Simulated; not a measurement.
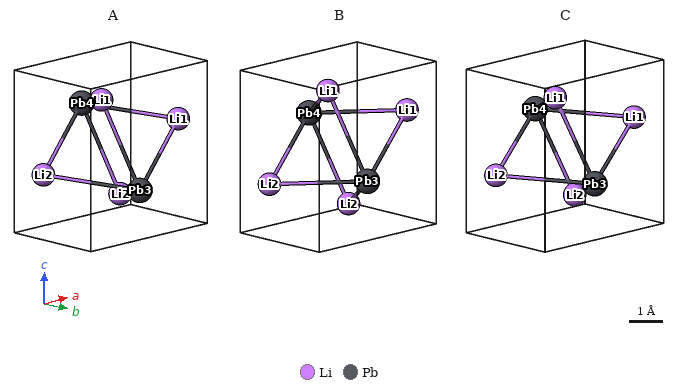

3 geometries from one relaxation of a crystal of LiPb (built on the AuCd (B19)_51 type) (coarse preliminary run), in shuffled order. Style: ball-and-stick. Shown: the cell of the calculation, from a free direction.

Case: AuCd (B19) type (Pmma, No. 51).

Method: DFT PBE, scalar-relativistic, plane waves, PAW. Set-up: plane-wave cutoff 420 eV; k-point mesh 4 × 6 × 4; occupations gaussian; smearing width 0.1 eV; no spin polarisation; cell and atoms relaxed; force threshold 0.04 eV/Å; at most 70 steps.

Question: Put them in the order of the run, from the start to the converged end.

Answer: A, C, B. They are steps 0, 1, 5, at +35.9 meV per atom, +12.0 meV per atom relative to the last. Over 4 accepted moves (5 points after the start) the energy falls by 35.9 meV per atom. The largest force component goes from 0.58 to 0.0025 eV/Å. Pressure: 2.34 GPa at the start and 0.06 GPa at the end. At 1 point the geometry stayed and the basis and grid were re-selected for the new cell (energy shift of 0.1 meV per atom at most each time). The largest moves relative to the cell, 0.30 Å, are those of Li1, Li2, Pb3 and Pb4. Li2 goes along −c. Largest moves by element: Li 0.30 Å, Pb 0.30 Å. Cell: a 5.076 → 5.092 Å (+0.3 %), b 3.359 → 3.467 Å (+3.2 %), c 5.182 → 5.177 Å (−0.1 %). Volume +3.4 %. Some distances before and after: Pb3–Pb4 3.200 → 3.599 Å, Pb3–Pb3 3.359 → 3.467 Å, Li1–Pb4 3.111 → 3.081 Å, Li1–Pb3 3.084 → 3.111 Å. The space group stays Pmma (No. 51). Cost: 28 s on 1 thread of Intel(R) Xeon(R) Platinum 8488C (Sapphire Rapids), on a shared host, peak memory 0.42 GiB.
